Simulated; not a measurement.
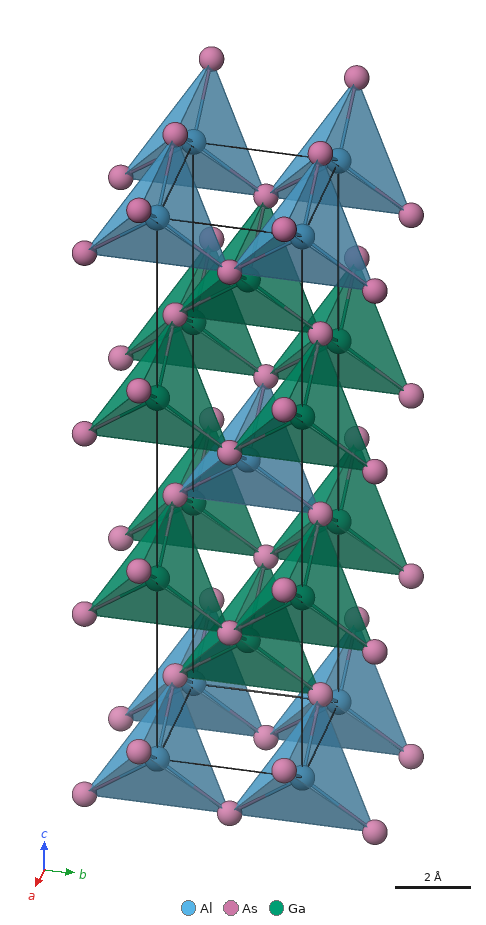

The figure gives a polyhedral picture of the atoms, viewed from a general direction. The parallelepiped is the conventional unit cell. A few atoms beyond the faces are included.

AlGa$_{2}$As$_{3}$, space group I-4m2 (No. 119), a = 4.01 Å, b = 4.01 Å, c = 17.00 Å, α = 90.00°, β = 90.00°, γ = 90.00°.

Setup: unnamed code, difference of finished runs, DFT, PBE with spin-orbit coupling, plane waves, PAW; an energy cutoff of 420 eV.

Question: Classify it as metallic or gapped, with the value.

Answer: A semiconductor at this level, with a gap of 0.79 eV.

The structure comes from a structure type filled with these elements by a generator (whether the compound takes this form wasn't checked). Earlier steps of the study, as a rule a relaxation of our own, may have changed the cell and positions, so they can lie some per cent off the listed ones. It was the input of a calculation with the program.
